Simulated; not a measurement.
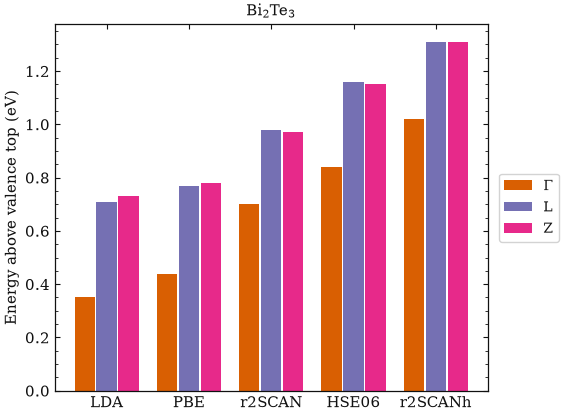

Lowest conduction level at each named k point, counted from the valence-band top at Γ, by several methods on one cell of Bi2Te3, space group R-3m, 5 atoms in the primitive cell, relaxed with r2SCAN+rVV10; a = 4.391 Å, c = 31.361 Å (hexagonal axes). All runs are without spin-orbit coupling and carry no moments. The names follow the standardised cell of this lattice; in reduced coordinates of the cell that was run, L is (0.5, 0, 0) and Z is (0.5, 0.5, 0.5).

**Does HSE06 shift these levels rigidly from PBE?**

The shifts are +0.40 eV at Γ, +0.39 eV at L and +0.37 eV at Z, and at points that aren't plotted +0.37 eV (F): over the named points that both runs hold, a spread of 0.03 eV on a mean of 0.38 eV, so one shift describes them well.

**How do the methods rank at Γ?**

From low to high: LDA 0.35, PBE 0.44, r2SCAN 0.70, HSE06 0.84, r2SCANh 1.02 eV.

**Do the methods agree on which of these conduction levels is lowest?**

Yes: all put it at Γ.

| method | program | Γ (eV) | L (eV) | Z (eV) |
| --- | --- | --- | --- | --- |
| LDA | unnamed code | 0.35 | 0.71 | 0.73 |
| PBE | unnamed code | 0.44 | 0.77 | 0.78 |
| r2SCAN | unnamed code | 0.70 | 0.98 | 0.97 |
| HSE06 | unnamed code | 0.84 | 1.16 | 1.15 |
| r2SCANh | unnamed code | 1.02 | 1.31 | 1.31 |

Settings. LDA: built-in PAW set, 8×8×8 k mesh, 420 eV cutoff, fixed occupations. PBE: built-in PAW set, 8×8×8 k mesh, 420 eV cutoff, Fermi-Dirac smearing of 0.02 eV. r2SCAN: built-in PAW set, 8×8×8 k mesh, 500 eV cutoff, fixed occupations. HSE06: built-in PAW set, 4×4×4 k mesh, 420 eV cutoff, fixed occupations. r2SCANh: built-in PAW set, 4×4×4 k mesh, 500 eV cutoff, fixed occupations.

These are five of the 6 methods that were run on this cell. With spin-orbit coupling the bands at Γ invert, which makes this a topological insulator. Spin-orbit coupling is left out, which matters for Bi and Te. LDA, r2SCAN, HSE06 and r2SCANh: the PAW data sets were made with another functional. HSE06 and r2SCANh: the k mesh is thin for exact exchange. The names follow the standardised cell of this lattice; in reduced coordinates of the cell that was run, F is (0.5, 0, 0.5).

Wall times with 5 atoms in the input: LDA single point, 7.9 s on 4 threads; PBE single point, 15 s on 2 threads; r2SCAN single point, 25 s on 2 threads; HSE06 single point, 69 s on one NVIDIA H100 GPU, with 2 threads; r2SCANh single point, 3.3 min on 4 threads. They ran on 2 to 4 threads of AMD EPYC 7R13 (Zen 3) or Arm Neoverse V2, plus one NVIDIA H100 GPU for one of the runs. Launch command of the longest: `dft run input.yaml --threads 4 --pin off --max-ram 7372MiB --backend cpu --events-out ev --progress --plain --runs-dir out`. The times give a sense of scale, and aren't a controlled comparison. The hosts were shared, so the times are rough. The program was a development build.
